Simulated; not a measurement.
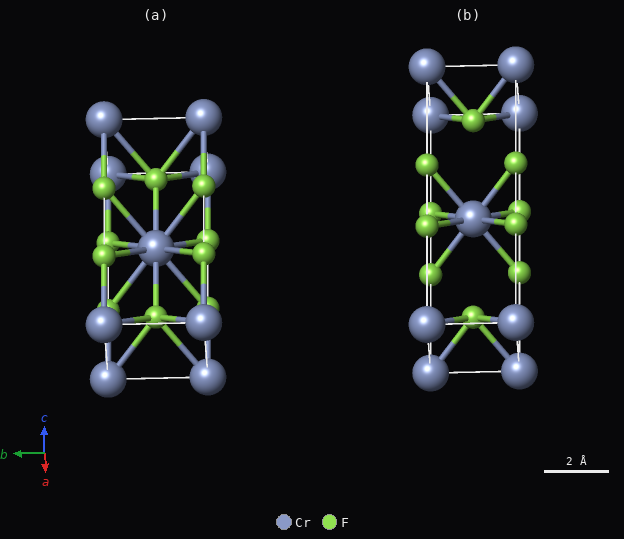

The structure of a crystal of CrF2 (built on the MoSi2 (C11b)_139 type) (coarse preliminary run) before (left) and after (right) a relaxation, at one scale.

Style: ball-and-stick. Shown: the conventional cell (2 times the calculation's cell), from a free direction. Lengths and directions refer to the drawn axes.

Case: MoSi2 (C11b) type (I4/mmm, No. 139).

Theory: DFT PBE, scalar-relativistic, plane waves, PAW. Set-up: plane-wave cutoff 420 eV; k-point mesh 8 × 8 × 8; occupations gaussian; smearing width 0.1 eV; collinear spin; cell and atoms relaxed; force threshold 0.04 eV/Å; at most 70 steps.

> What changed between the two?

Over 14 accepted moves (18 points after the start) the energy falls by 252 meV per atom. The largest force component goes from 1.2 to 0.033 eV/Å. Pressure: −14.48 GPa at the start and −0.17 GPa at the end. The SCF was repeated 4 times at an unchanged geometry on a basis and grid sized afresh for the cell, which shifted the energy by 7.8 meV per atom at most. The largest moves relative to the cell, 0.45 Å, are those of F atoms. Cr stays in place. The volume changes by −0.4 %, with a = b 3.148 → 2.803 Å (−11.0 %), c 7.724 → 9.705 Å (+25.7 %). Some distances before and after: Cr–F 2.587 → 3.702 Å, Cr–F 2.565 → 2.292 Å. The space group stays I4/mmm (No. 139).

The PBE cell relaxation behind this (3 atoms in its input) took 1.9 min of wall time on one thread of Arm Neoverse V1, with a peak memory of 0.37 GiB. The command was `dft run input.yaml --threads 1 --pin off --max-ram 2560MiB --backend cpu --events-out ev --progress --plain --runs-dir out`. The host was shared, so the time is rough. The program was a development build.
